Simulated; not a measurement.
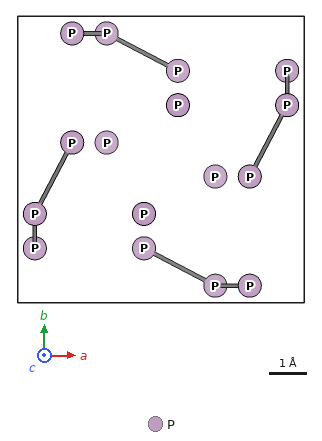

Lattice vibrations of crystalline P (a generated structure), at the zone centre. The picture is a ball-and-stick view of the conventional cell (2 times the calculation's cell), seen along the c axis. Lengths and directions refer to the drawn axes.

All numbers below come from DFT PBE, scalar-relativistic, plane waves, PAW. (plane-wave cutoff 420 eV; k-point mesh 6 × 6 × 6; occupations fixed; no spin polarisation)

Frequencies are those without the non-analytic (LO–TO) term.

Q: Give the spectrum at this point.

A: The calculation's cell holds 8 atoms, so there are 21 optical modes, in 16 levels. The optical modes span 3A₁ + 5E + 3A₂ + 3B₁ + 2B₂. No level is unstable.

```tsv
level	symmetry	frequency (cm⁻¹)	activity
1	A₁	94	Raman-active
2	E	115	infrared- and Raman-active
3	A₂	159	silent
4	E	161	infrared- and Raman-active
5	B₁	191	Raman-active
6	B₂	200	infrared- and Raman-active
7	A₂	211	silent
8	B₁	371	Raman-active
9	E	389	infrared- and Raman-active
10	A₁	401	Raman-active
11	E	406	infrared- and Raman-active
12	A₂	412	silent
13	B₂	416	infrared- and Raman-active
14	B₁	426	Raman-active
15	E	449	infrared- and Raman-active
16	A₁	476	Raman-active
```

The displacement patterns (one member of each degenerate set), 6 of the levels:

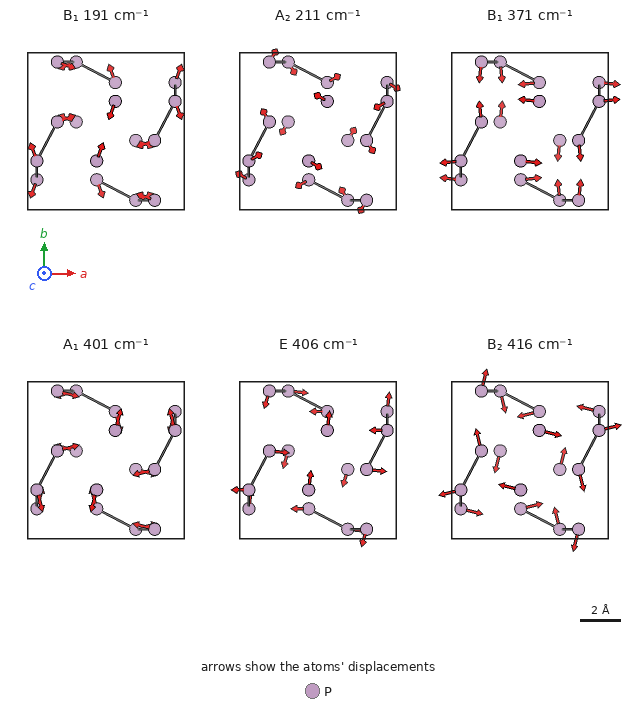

Run time: the PBE phonon run behind this needed 4.3 min of wall time on 4 threads of Intel Xeon 6975P-C (Granite Rapids), with a peak memory of 2.9 GiB. The command was `dft run input.yaml --threads 4 --pin off --max-ram 8192MiB --backend cpu --events-out ev --progress --plain --runs-dir out`. The host was shared, so the time is rough. The program was a development build.
